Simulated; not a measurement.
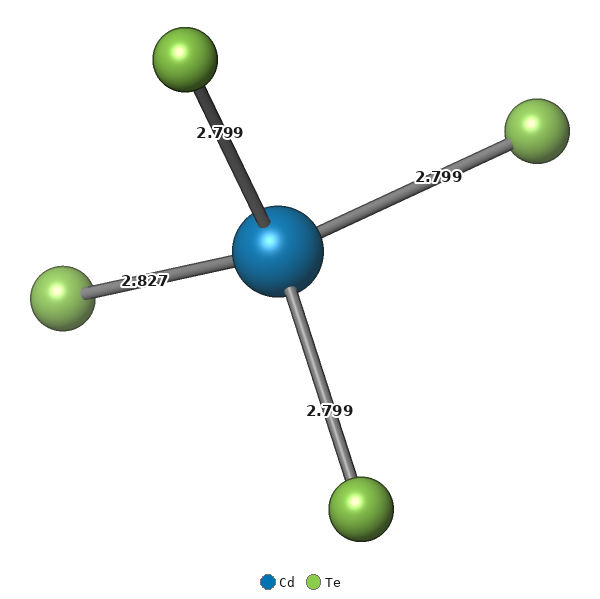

The surroundings of site Cd1 (at 0.667, 0.333, 0.506) in ZnCdTe$_{2}$ in space group P3m1, with bond lengths in Å.

Origin of the cell: coordinates from a relaxation with the program, DFT, r2SCAN, plane waves, PAW; the starting structure was generated, so it need not be a known form of this composition.

```
Zn Cd Te
1.0
     4.46148    0.00000    0.00000
    -2.23074    3.86376    0.00000
     0.00000    0.00000    7.39207
Zn Cd Te
1 1 2
Direct
  0.33333 0.66667 0.99888
  0.66667 0.33333 0.50556
  0.33333 0.66667 0.35755
  0.66667 0.33333 0.88801
```

Bond valence s = exp((R0 − d)/b), R0 fitted to published crystal structures with b = 0.37 Å; R0 in Å: Cd2+–Te 2.556.

**Calculate the bond-valence sum of Cd1 from the bonds drawn.**

3 × 0.519 + 1 × 0.481 = 2.04 v.u., against a formal valence of 2: a close match.

Further R0 (Å): Zn2+–Te 2.430.

**And over the whole structure?**

| site | x, y, z | formal valence | bond-valence sum | difference |
| --- | --- | --- | --- | --- |
| Zn1 | 0.333, 0.667, 0.999 | +2 | 1.99 | -0.01 |
| Cd1 | 0.667, 0.333, 0.506 | +2 | 2.04 | 0.04 |
| Te1 | 0.333, 0.667, 0.358 | −2 | 2.11 | 0.11 |
| Te2 | 0.667, 0.333, 0.888 | −2 | 1.92 | -0.08 |

These sums include all anions within 5 Å. The global instability index (root mean square of the differences over all atoms) is 0.07 v.u.: little strain.

The r2SCAN relaxation behind this (4 atoms in its input) took 61 s of wall time on 2 threads of Arm Neoverse V1. The command was `dft run input.yaml --threads 2 --pin off --max-ram 2211MiB --backend cpu --events-out ev --progress --plain --runs-dir out`. The host was shared with other jobs. The program was a development build.
